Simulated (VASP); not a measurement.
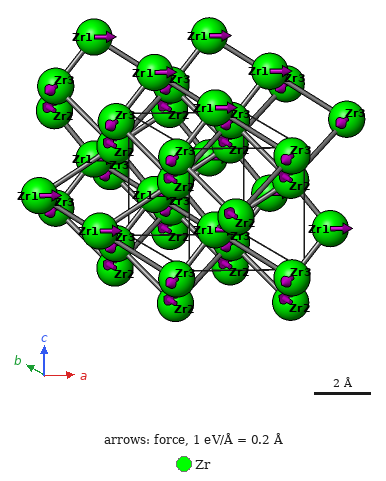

Starting geometry of crystalline Zr (a generated structure, set up in P3_121) with the computed forces as purple arrows. A ball-and-stick model of the cell of the calculation, repeated 1 × 2 × 1 with one cell outlined, seen from a free direction.

The run lets cell and atoms move.

Computed with Kohn-Sham DFT of a periodic cell, PBEsol, VASP PAW PBE potentials, recommended in VASP.

Input file:
```
PREC     = Accurate       # precision mode
ENCUT    = 600            # plane-wave cutoff, eV
EDIFF    = 1E-7           # SCF threshold, eV
ISMEAR   = 0              # smearing method
SIGMA    = 0.1            # smearing width, eV
LREAL    = False          # projectors in reciprocal space
LASPH    = True           # aspherical terms in the spheres
NELM     = 100            # most SCF steps
ALGO     = Fast           # electronic algorithm
ISIF     = 3              # what is computed and relaxed
LWAVE    = False          # write WAVECAR
LCHARG   = False          # write CHGCAR
GGA      = PS             # functional
IBRION   = 2              # ionic algorithm
NSW      = 90             # ionic steps
EDIFFG   = -0.04          # ionic threshold
```

Launched with:
```bash
cat potpaw_PBE.64/Zr_sv/POTCAR > POTCAR
mpirun -np 1 vasp_std > vasp.out
```

Question: What follows when this structure is relaxed?

Answer: It isn't relaxed: the largest force vector, on Zr atoms, is 4.18 eV/Å. The atoms end up moving mostly along the starting forces (cosine between the two patterns 1.00). The energy falls by 5.189 eV per cell of the calculation in 29 geometry steps. The largest force component goes from 4.2 to 0.0054 eV/Å. Pressure: 6.89 GPa at the start and −0.12 GPa at the end. The largest moves relative to the cell, 0.57 Å, are those of Zr1, Zr2 and Zr3. Zr2 goes along +b. Cell: a = b 4.183 → 5.303 Å (+26.8 %), c 4.746 → 2.663 Å (−43.9 %). Volume −9.8 %. Among the contacts that change: Zr1–Zr1 4.746 → 2.663 Å, Zr1–Zr2 2.274 → 3.189 Å, Zr1–Zr2 (another image) 3.292 → 3.187 Å. Bond angles that change, for instance: Zr2–Zr1–Zr3 103.1° → 67.4°, Zr2–Zr1–Zr2 78.9° → 112.6°, Zr2–Zr1–Zr3 99.0° → 67.4°. The space group (tolerance 0.01 Å) goes from P3_121 (No. 152) to R-3m (No. 166). At step 7 the optimiser overshot: the energy rose above the start, and later steps came back.

The PBEsol cell relaxation behind this (3 atoms in its input) took 42 min (wall time) on one MPI rank of Intel Xeon Platinum 8375C (Ice Lake). The host was shared, so the time is rough.
